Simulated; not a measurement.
# Band-structure calculation of MgSe (part 2 of 2)

MgSe (4 atoms in the cell); DFT, HSE06, plane waves, PAW, no spin polarisation; cutoff 420 eV, 6×6×4 k-mesh, fixed occupations. The structure was built on a prototype by a generator. The geometry comes from this level: r2SCAN (a point of a series of strains). It belongs to a series of runs on one base structure; here: epitaxial_xy strain +5.0%.

Geometry of the input (Å; fractional positions):
```
4.4339  0.0000  0.0000
-2.2170  3.8399  0.0000
0.0000  0.0000  6.4651
Mg 0.3333  0.6667  -0.0132
Mg 0.6667  0.3333  0.4868
Se 0.3333  0.6667  0.3882
Se 0.6667  0.3333  0.8882
```

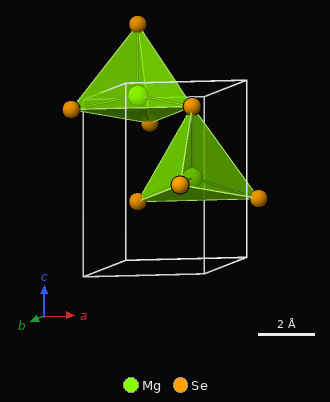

**Figure 1.** The structure as given in the input (polyhedral view of the cell of the calculation, seen at an oblique angle; polyhedra are completed across the faces of the cell).

Output, continued
```
--- Stress (GPa, compression-positive) ---
       -3.382861       0.000000       0.000000
       -0.000000      -3.382861       0.000000
        0.000000       0.000000       0.001998
  P = ⅓ Tr σ = -2.2546 GPa (-22.546 kbar)
--- Band table (eV; the first three rows and the last of 21) ---
  k-point 0: bands = ["-76.3903", "-76.3902", "-45.9524", "-45.9524", "-45.9523", "-45.9523", "-45.9386", "-45.9386", "-45.9386", "-45.9385", "-45.9385", "-45.9384", "-41.2897", "-41.2876", "-41.2808", "-41.2808", "-41.2803", "-41.2803", "-9.4047", "-8.6477", "-0.0177", "2.3454", "2.3454", "3.0113", "3.0113", "3.5371", "6.5664", "7.4172", "10.5394", "10.5394", "11.8018"]
  k-point 1: bands = ["-76.3902", "-76.3902", "-45.9524", "-45.9524", "-45.9523", "-45.9523", "-45.9386", "-45.9386", "-45.9386", "-45.9385", "-45.9385", "-45.9384", "-41.2894", "-41.2879", "-41.2807", "-41.2807", "-41.2804", "-41.2804", "-9.3064", "-8.7735", "0.3572", "2.4350", "2.4350", "2.6890", "2.9052", "2.9052", "7.3690", "7.6604", "10.4938", "10.4938", "11.3339"]
  k-point 2: bands = ["-76.3902", "-76.3902", "-45.9524", "-45.9524", "-45.9524", "-45.9524", "-45.9386", "-45.9386", "-45.9386", "-45.9386", "-45.9385", "-45.9385", "-41.2886", "-41.2886", "-41.2805", "-41.2805", "-41.2805", "-41.2805", "-9.0536", "-9.0536", "1.3612", "1.3612", "2.6619", "2.6619", "2.6619", "2.6619", "8.0314", "8.0314", "10.7207", "10.7207", "10.7207"]
  k-point 20: bands = ["-76.3902", "-76.3902", "-45.9522", "-45.9522", "-45.9522", "-45.9522", "-45.9386", "-45.9386", "-45.9386", "-45.9386", "-45.9385", "-45.9385", "-41.2887", "-41.2887", "-41.2812", "-41.2812", "-41.2812", "-41.2812", "-8.6998", "-8.6998", "0.0989", "0.0989", "1.2307", "1.2307", "2.9255", "2.9255", "9.3947", "9.3947", "10.3873", "10.3873", "11.4744"]
```

File bands.tsv
```
# k_distance	band_0	band_1	band_2	band_3	band_4	band_5	band_6	band_7	band_8	band_9	band_10	band_11	band_12	band_13	band_14	band_15	band_16	band_17	band_18	band_19	band_20	band_21	band_22	band_23	band_24	band_25	band_26	band_27	band_28	band_29	band_30
# fermi_ev = 3.537130
# lock_threshold_ev = 1e-6
# [0, 0, 0] at k_distance = 0.000000
# [0.5, 0, 0] at k_distance = 0.818142
# [0.3333333333, 0.3333333333, 0] at k_distance = 1.290497
# [0, 0, 0.5] at k_distance = 2.352854
# [0.5, 0, 0.5] at k_distance = 3.170996
# [0.3333333333, 0.3333333333, 0.5] at k_distance = 3.643351
# levels_relative_to = fermi_ev
# free_energy_ev = -14794.684316
# largest_residual_norms_ev = 4.835e-5 4.836e-5 9.240e-5 1.269e-4 9.091e-5 9.120e-5 9.658e-5 8.981e-5 8.989e-5 6.381e-5 7.729e-5 7.751e-5 1.294e-4 1.295e-4 1.540e-4 9.646e-5 1.050e-4 1.430e-4 2.437e-4 2.435e-4 7.289e-4 6.342e-4 6.659e-4 5.621e-4 6.020e-4 6.088e-4 9.337e-4 9.382e-4 9.416e-4 8.690e-4 7.988e-4
0.000000	-79.927390	-79.927294	-49.489493	-49.489493	-49.489475	-49.489475	-49.475767	-49.475757	-49.475757	-49.475655	-49.475655	-49.475484	-44.826871	-44.824703	-44.817940	-44.817940	-44.817409	-44.817409	-12.941792	-12.184808	-3.554787	-1.191775	-1.191775	-0.525876	-0.525876	0.000000	3.029241	3.880061	7.002242	7.002242	8.264636
0.818142	-79.927348	-79.927315	-49.489428	-49.489419	-49.489308	-49.489303	-49.475757	-49.475744	-49.475665	-49.475662	-49.475645	-49.475621	-44.826132	-44.825414	-44.818714	-44.818400	-44.818351	-44.817692	-12.409610	-12.155412	-3.420229	-2.766106	-2.288882	-1.866384	-1.219349	-0.775895	4.384820	5.259488	6.133920	7.395226	8.521368
1.290497	-79.927330	-79.927330	-49.489379	-49.489373	-49.489318	-49.489318	-49.475743	-49.475700	-49.475700	-49.475662	-49.475640	-49.475640	-44.825771	-44.825771	-44.818662	-44.818428	-44.818428	-44.817936	-12.245567	-12.245567	-2.900583	-2.769597	-2.769597	-1.718403	-1.718403	-1.502596	5.241990	6.993624	6.993624	7.045958	8.529923
2.352854	-79.927344	-79.927344	-49.489482	-49.489482	-49.489482	-49.489482	-49.475708	-49.475708	-49.475708	-49.475708	-49.475633	-49.475633	-44.825758	-44.825758	-44.817673	-44.817673	-44.817673	-44.817673	-12.590688	-12.590688	-2.175979	-2.175979	-0.875207	-0.875207	-0.875207	-0.875207	4.494242	4.494242	7.183568	7.183568	7.183568
3.170996	-79.927333	-79.927333	-49.489420	-49.489420	-49.489307	-49.489307	-49.475710	-49.475710	-49.475695	-49.475695	-49.475642	-49.475642	-44.825797	-44.825797	-44.818506	-44.818506	-44.818020	-44.818020	-12.277787	-12.277787	-3.634423	-3.634423	-1.382806	-1.382806	-0.919283	-0.919283	4.697984	4.697984	6.343339	6.343339	9.327602
3.643351	-79.927332	-79.927332	-49.489377	-49.489377	-49.489319	-49.489319	-49.475702	-49.475702	-49.475693	-49.475693	-49.475649	-49.475649	-44.825801	-44.825801	-44.818371	-44.818371	-44.818298	-44.818298	-12.236920	-12.236920	-3.438214	-3.438214	-2.306472	-2.306472	-0.611655	-0.611655	5.857614	5.857614	6.850153	6.850153	7.937279
```

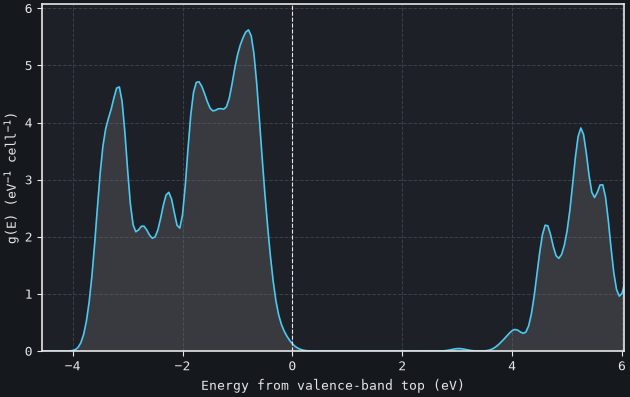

**Figure 2.** Density of states (the curve is built from the levels of the k mesh with Gaussians 0.3 eV wide, which also blur the band edges), with energies from the valence-band top. There is a gap of 3.03 eV on the k-point mesh. Small ripples come from the finite k-point mesh.

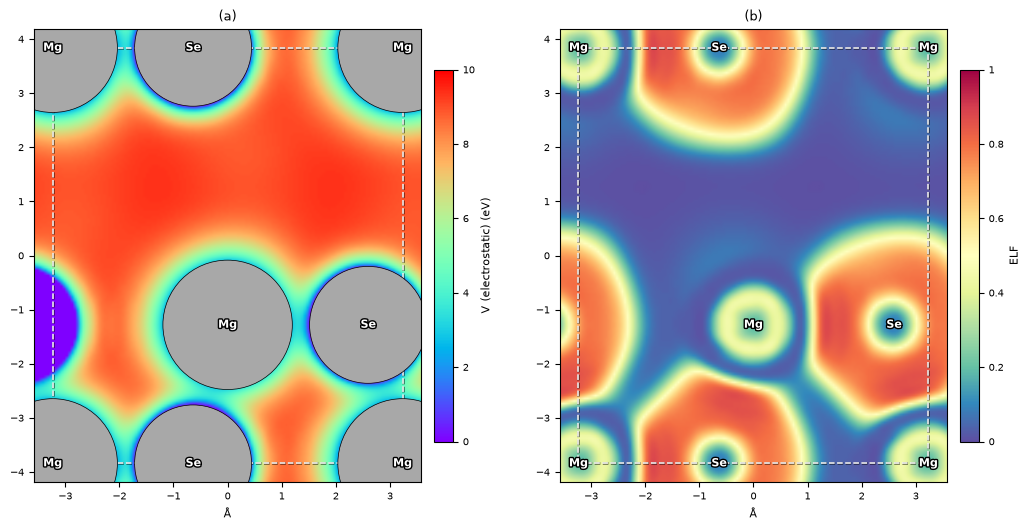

**Figure 3.** (a) electrostatic potential energy of an electron; (b) ELF on the (110) plane of the conventional cell. Grey discs, where drawn, cover atomic cores. The section cuts through Mg and Se sites. Mg–Se (2.59 Å): the ELF is about 0.85 at the midpoint. Mg–Se (2.64 Å): the ELF is about 0.85 at the midpoint. Outside the cores the potential energy rises away from the atoms and is highest about 2.6 Å from the nearest atoms; outside the discs it spans about 9 eV, and its zero is arbitrary. In a PAW calculation such maps are meaningful between the atoms, not at the nuclei.

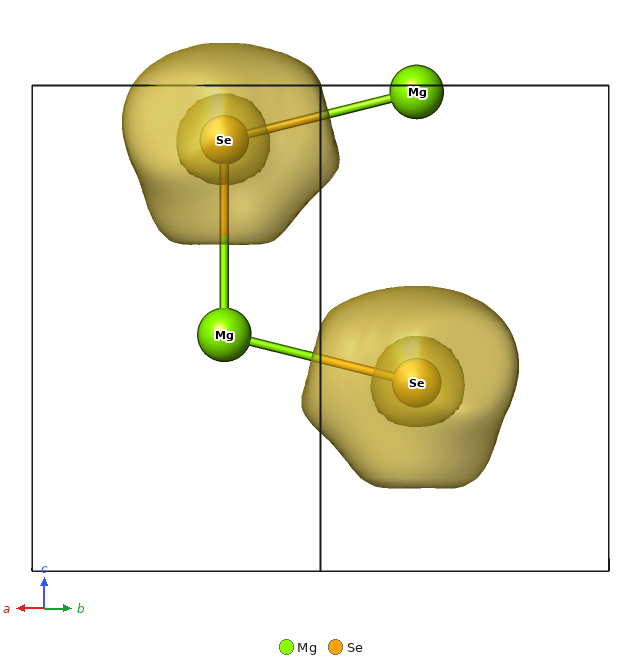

**Figure 4.** Isosurface of the electron localisation function at 0.7 (yellow), seen along [110]. Core shells and regions of very low density are left out. Sticks mark near contacts. The outline is the cell set on symmetry axes. Values along some short contacts: Mg–Se (2.59 Å): the ELF is about 0.85 at the midpoint. Mg–Se (2.64 Å): the ELF is about 0.85 at the midpoint.

Summary

```csv
quantity,value
outcome,converged
space group (tolerance 0.01 Å),P6₃mc (186)
electrons treated,52
free energy,−14794.6843 eV
Fermi energy,3.537 eV
gap on the k-point mesh,3.03 eV
pressure,−2.25 GPa
largest force (length of the vector),0.003 eV/Å
wall time,2.5 min (CPU time 8.4 min)
peak memory,2.7 GiB
```

Notes

The program warns: the exchange loop's threshold is looser than advised for the stress; the SCF threshold is looser than advised for the printed stress.

Hardware used: 4 threads of Intel Xeon at 2.7 GHz. The host was shared, and the program was a development build.
